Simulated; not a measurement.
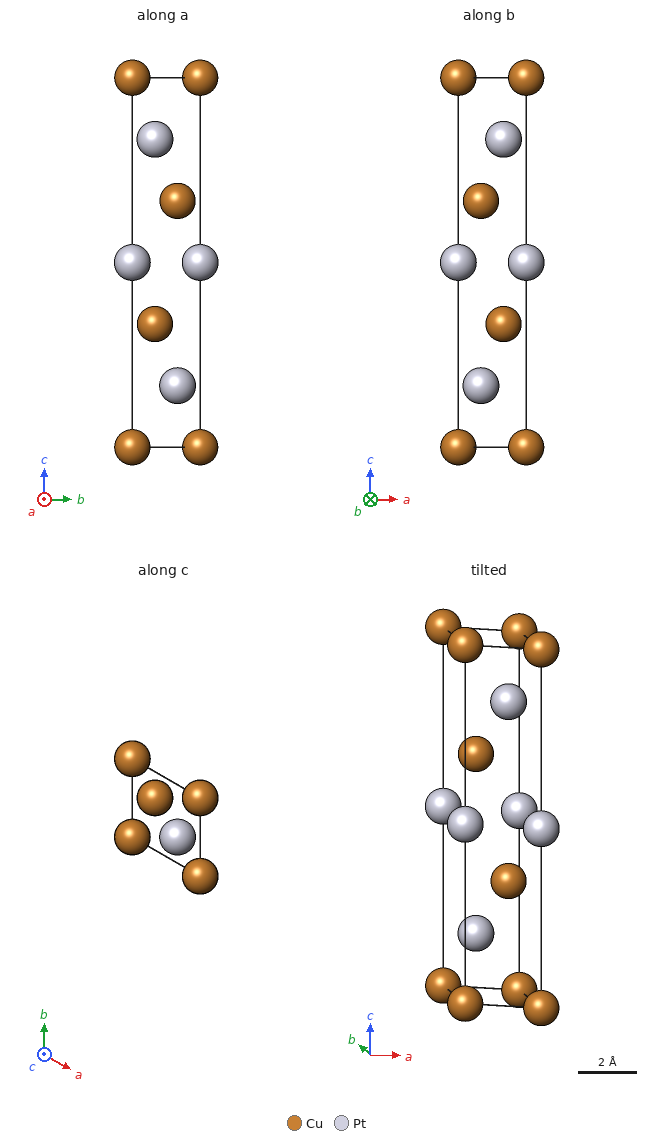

The figure gives a spheres-only picture of the atoms, viewed along the a axis, along the b axis, along the c axis and slightly off an axis. The frame is the conventional unit cell; atoms at its boundary are shown with their periodic copies.

Lattice parameters: a = 2.7399 Å, b = 2.7399 Å, c = 12.9267 Å, α = 90.000°, β = 90.000°, γ = 120.000°.

> Put the structure into a CIF in P1 with every atom of the cell.

```cif
data_structure
_symmetry_space_group_name_H-M 'P 1'
_symmetry_Int_Tables_number 1
_cell_length_a 2.7399
_cell_length_b 2.7399
_cell_length_c 12.9267
_cell_angle_alpha 90.000
_cell_angle_beta 90.000
_cell_angle_gamma 120.000
_cell_volume 84.04
loop_
_atom_site_label
_atom_site_type_symbol
_atom_site_fract_x
_atom_site_fract_y
_atom_site_fract_z
_atom_site_occupancy
Cu1 Cu 0.0000 0.0000 0.0000 1
Pt1 Pt 0.6667 0.3333 0.8333 1
Cu2 Cu 0.6667 0.3333 0.3333 1
Pt2 Pt 0.3333 0.6667 0.1667 1
Cu3 Cu 0.3333 0.6667 0.6667 1
Pt3 Pt 0.0000 0.0000 0.5000 1
```

The structure was taken from a random cell made by a generator, so it need not be a real form of the compound. Earlier steps of the study may have refined or changed the cell and positions. The program was used for an electronic-structure calculation on it.

At this level of theory the cell isn't at rest (stretched, at -6 GPa), so its distances can differ from those at equilibrium, the more so the softer the solid.

Time and hardware: the r2SCAN single point behind this (2 atoms in its input) took 3.3 min (wall time) on one thread of Arm Neoverse V2, with a peak memory of 1.5 GiB. The command was `dft run input.yaml --threads 1 --pin off --max-ram 2560MiB --backend cpu --events-out ev --progress --plain --runs-dir out`. The host was shared, and the program was a development build.
